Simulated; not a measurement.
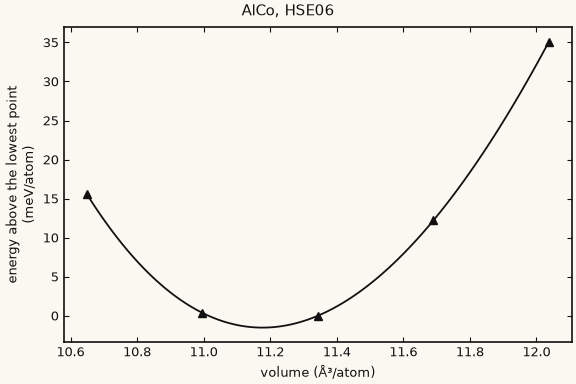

Plotted: energy above the lowest point against volume for AlCo, space group Pm-3m (No. 221) (one of a set of cubic test structures, which need not be the stable phase).

Calculation (development build): equation of state of a cubic crystal from periodic Kohn-Sham density functional theory without spin, third-order Birch-Murnaghan fit to the free energies; pressure corrected for the finite basis. Level: HSE06.

- structure type: CsCl
- atoms in cell: 2
- space group number: 221
- lattice centring: simple cubic
- k mesh: 4×4×4
- occupation method: Fermi–Dirac
- occupation width: 0.1 eV
- wave cutoff: 420 eV
- datasets: soft-1 PAW
- density tolerance: 1e-10 eV
- bands: 14
- density cutoff ratio: 4
- search for lower states: default
- exchange singularity: Wigner-Seitz

Q: Give the fitted equation-of-state parameters.

A: A third-order Birch–Murnaghan fit gives V0 = 11.18 Å³/atom, B0 = 202 GPa and B′ = 4.3.

Note: coarse k-mesh, values are not converged in k; run without spin, though Co often carries a moment.
